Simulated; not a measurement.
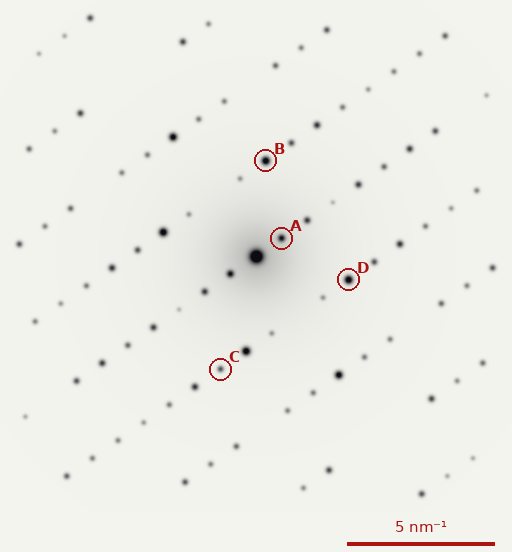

Simulated selected-area electron diffraction pattern (80 kV, kinematic approximation, thin crystal, B = 0.3 Å² for all atoms). The zone axis points towards the electron source and the pattern is seen from the source side.

Crystal: ThTeO, space group P4/nmm (No. 129), a = 4.031 Å, c = 9.357 Å. Structure: the geometry relaxed at fixed volume with DFT PBE, spin-orbit coupling, plane waves, PAW.

Spot A is indexed 0 0 -1 and spot B 0 1 -2.

> Index the other marked spots.

C = −A − B = 0 -1 3 (d = 2.467 Å). D = 4A − B = 0 -1 -2 (d = 3.054 Å).

> Which zone axis is this?

The cross product of A and B is parallel to [100]; every spot obeys hu + kv + lw = 0.

Timing: the PBE fixed-volume relaxation with spin-orbit coupling behind this (6 atoms in its input) took 2.2 min (wall time) on 8 threads (processor not recorded). The program was a development build.
